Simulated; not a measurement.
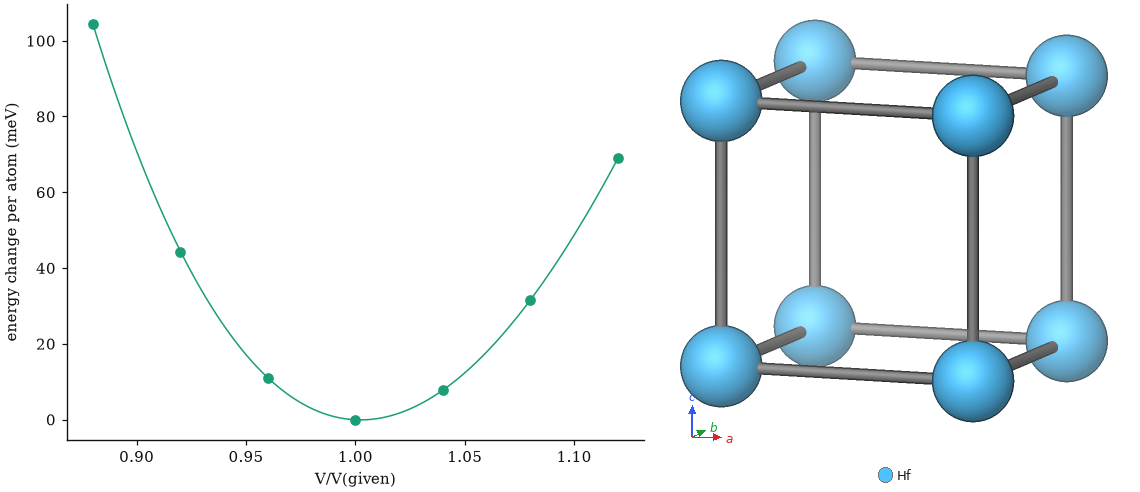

The plot gives the computed energy change per atom against V/V(given) for Hf, space group Pm-3m (No. 221). The conventional cell is drawn beside the plot.

Starting cell:
```xyz
1
Lattice="2.8657 0.0000 0.0000 0.0000 2.8657 0.0000 0.0000 0.0000 2.8657" Properties=species:S:1:pos:R:3 pbc="T T T"
Hf    0.0000    0.0000    0.0000
```

Calculation: plane-wave DFT, scalar-relativistic PAW made under PBE with cores redone for the functional, no dispersion; the given relaxed cell is scaled uniformly, energy at zero smearing counts from the unscaled cell, pressure at the given Fermi-Dirac smearing is positive in compression. Level: PBEsol, no spin polarisation.

- wave cutoff: 420 eV
- smearing width: 0.1 eV
- k mesh: 12×12×12

V(given) is 23.53 Å³/atom.

From this curve and the settings, what does the calculation give for the pressure at the same points?

The pressure falls from 13.04 GPa at V/V(given) 0.88 to −7.27 GPa at 1.12, and changes sign near 1.00.

```
V/V(given)  pressure (GPa)
      0.88           13.04
      0.92            7.98
      0.96            3.79
      1.00            0.28
      1.04           -2.68
      1.08           -5.17
      1.12           -7.27
```

Time and hardware: 7 timed runs behind this (PBEsol equation of state) needed 1.2 to 2 s of wall time each (median 1.3 s), on 2 threads (processor not recorded). The program was a development build.
